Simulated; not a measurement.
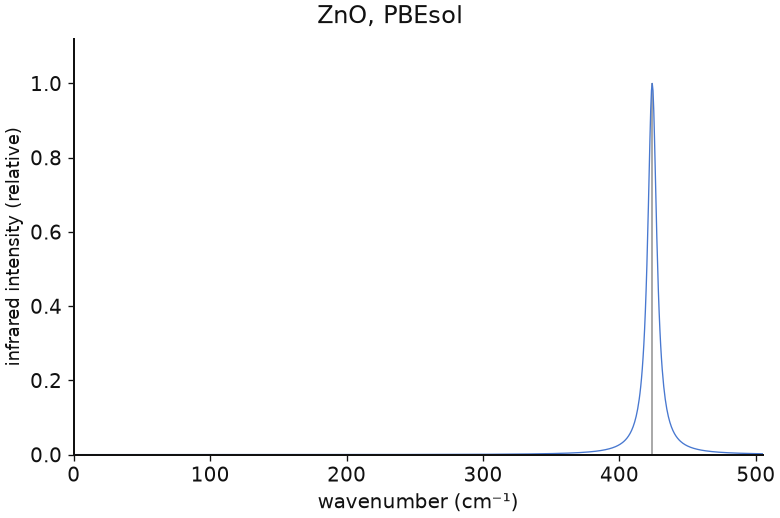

Caption: Infrared spectrum of the zone-centre phonons for ZnO, space group P6_3/mmc (No. 194) (cell built by us, not taken from a database). Lines are broadened by Lorentzians of 8 cm⁻¹ full width; the spectrum is scaled to its strongest line. These are zero-field (TO) frequencies; inactive modes don't show. Modes with imaginary frequency are left out of the spectrum.

One mode is imaginary, the softest at 108.2i cm⁻¹, so the structure is dynamically unstable. The strongest infrared line is at 424.0 cm⁻¹, the only infrared-active level among the modes of real frequency.

How it was computed, with an electronic-structure code: perturbation theory at the zone centre of a relaxed insulator, optical modes (intensities summed over a level), dielectric tensors and Born charges, a negative frequency is imaginary, spin-unpolarised plane waves. Level: PBEsol.

- periodic directions: 3
- potentials: PAW
- wave cutoff: 420 eV
- k mesh: 9×9×6

The given structure:
```cif
data_structure
_symmetry_space_group_name_H-M 'P 1'
_symmetry_Int_Tables_number 1
_cell_length_a 3.4099
_cell_length_b 3.4099
_cell_length_c 4.4887
_cell_angle_alpha 90.000
_cell_angle_beta 90.000
_cell_angle_gamma 120.000
_cell_volume 45.20
loop_
_atom_site_label
_atom_site_type_symbol
_atom_site_fract_x
_atom_site_fract_y
_atom_site_fract_z
_atom_site_occupancy
Zn1 Zn 0.33333 0.66667 0.25000 1
Zn2 Zn 0.66667 0.33333 0.75000 1
O1 O 0.66667 0.33333 0.25000 1
O2 O 0.33333 0.66667 0.75000 1
```

Caveats: response not fully shown to be converged on the k mesh.

Input file:
```
crystal:
  lattice:
    - [3.4099157938, 0.0, 0.0]
    - [-1.7049578969, 2.9530737022, 0.0]
    - [0.0, 0.0, 4.4886876534]
  atoms:
    - { symbol: Zn, position: [0.3333333333, 0.6666666667, 0.25] }
    - { symbol: Zn, position: [0.6666666667, 0.3333333333, 0.75] }
    - { symbol: O, position: [0.6666666667, 0.3333333333, 0.25] }
    - { symbol: O, position: [0.3333333333, 0.6666666667, 0.75] }
kpoints:
  mp_grid: { grid: [9, 9, 6] }
hamiltonian:
  xc: pbesol
scf:
  occupations: { method: fixed }
phonons:
  method: dfpt
  dielectric: true
  qpoints: [[0, 0, 0]]
  rigid_motions: translations
```

Launched with:
```bash
dft run input.yaml --threads 2 --pin off --max-ram 2211MiB --backend cpu --events-out ev --progress --plain --runs-dir out
```

Cost: the PBEsol phonon run behind this took 3.7 min of wall time on 2 threads (processor not recorded). The program was a development build.
